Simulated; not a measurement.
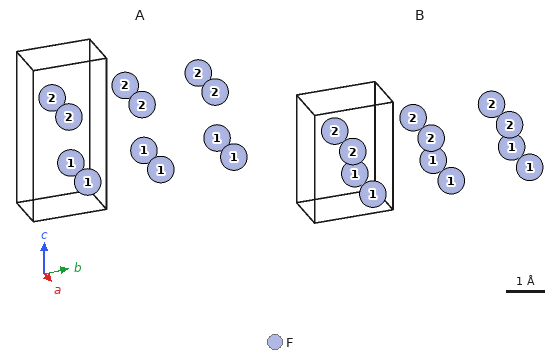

Two geometries of a crystal of F (a generated structure, set up in P6_3/mmc), drawn at one scale. One is the start of a relaxation, the other its converged end. Style: ball-and-stick. Shown: the cell of the calculation, reduced to other axes, repeated 2 × 3 × 1 with one cell outlined, slightly off an axis. Lengths and directions refer to the drawn axes.

The calculation used an electronic-structure code, DFT, PAW plane waves, r2SCAN. (plane-wave cutoff 500 eV; k-point mesh 14 × 14 × 8; occupations gaussian; smearing width 0.022 eV; no spin polarisation; cell and atoms relaxed; at most 40 steps)

Which of the two is the end point?

Structure B is the relaxed one. The start is a swapped structure. The atoms keep their places relative to the cell (all moves are under 0.005 Å). The drawn cell changes as follows: a = b 2.557 → 2.743 Å (+7.3 %), c 4.126 → 2.941 Å (−28.7 %); the volume changes by −18.0 %. The space group stays P6_3/mmc (No. 194). The energy falls by 298 meV per atom in 10 accepted moves (13 points after the start). All forces vanish by symmetry, so only the cell relaxes. Pressure: −9.30 GPa at the start and 0.01 GPa at the end. The line search rejected the trial step at point 7 of the run, counted from 0. At 2 points the geometry stayed and the basis and grid were re-selected for the new cell (energy shift of 3.1 meV per atom at most each time).

The run behind this (2 atoms in its input) took 29 s (wall time) on 2 threads (processor not recorded). Command: `dft run input.yaml --threads 2 --pin off --max-ram 3584MiB --backend cpu --events-out ev --progress --plain --runs-dir out`. The program was a development build.
